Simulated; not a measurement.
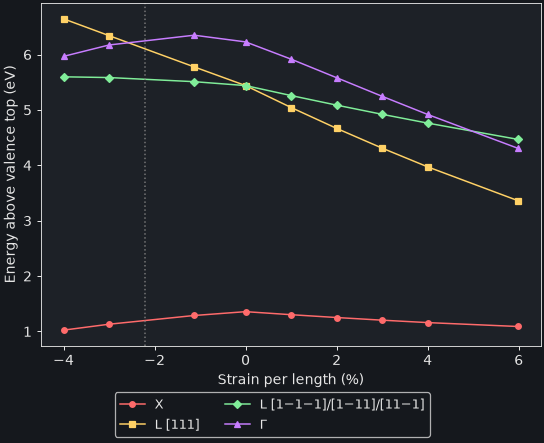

Lowest conduction level at each named k point, counted from the valence-band top at Γ. One run is left out (dotted line).

System: zincblende SiC, space group F-43m (No. 216), 2 atoms in the primitive cell, relaxed with r2SCAN; unstrained, cubic a = 4.356 Å. The cell is strained biaxially in the (111) plane; the length along [111] and the atoms are relaxed again with r2SCAN. Points keep the names of the unstrained cell; those that the strain makes unlike carry their directions on the cubic axes x, y, z. Computed with an electronic-structure code: PBE, built-in PAW set, no spin polarisation, no spin-orbit coupling, 10×10×10 k mesh, 420 eV cutoff.

```
 strain  X (eV)  L [111] (eV)  L [1−1−1]/[1−11]/[11−1] (eV)  Γ (eV)
   −4 %    1.02          6.65                          5.60    5.97
   −3 %    1.13          6.34                          5.58    6.17
−1.13 %    1.29          5.78                          5.51    6.35
    0 %    1.36          5.44                          5.44    6.23
   +1 %    1.30          5.04                          5.26    5.92
   +2 %    1.25          4.67                          5.09    5.58
   +3 %    1.20          4.31                          4.92    5.25
   +4 %    1.16          3.97                          4.76    4.92
+5.98 %    1.09          3.36                          4.47    4.31
```

Estimate the values at −2.22 %.

Answer. Fits through the other points give 1.20 eV at X, 6.10 eV at L [111], 5.55 eV at L [1−1−1]/[1−11]/[11−1] and 6.20 eV at Γ (parabolas). The run itself gives 1.20, 6.11, 5.56 and 6.29 eV; the largest miss is 0.09 eV, at Γ.

How does the strain split the L points of the conduction band?

Answer. Unstrained, the L points are equivalent. At +5.98 % the lowest conduction level is 3.36 eV at L [111] and 4.47 eV at L [1−1−1]/[1−11]/[11−1] above the valence top, a splitting of 1.11 eV, or 185 meV for each 1 % of strain on average.

The strain splits the threefold valence top at Γ, and levels count from its highest part. LDA, GGA and most meta-GGA functionals understate gaps. The cell was built by a generator and needn't be a form met in nature.

Run times: 10 timed runs behind this (PBE single point; inputs of 2 atoms) took 0.61 to 1.8 s of wall time each (median 1.1 s), on 2 to 4 threads of various AMD EPYC, Arm Neoverse and Intel Xeon processors (where recorded). Launch command of the longest: `dft run input.yaml --threads 2 --pin off --max-ram 2211MiB --backend cpu --events-out ev --progress --plain --runs-dir out`. Some hosts were shared with other jobs. The program was a development build.
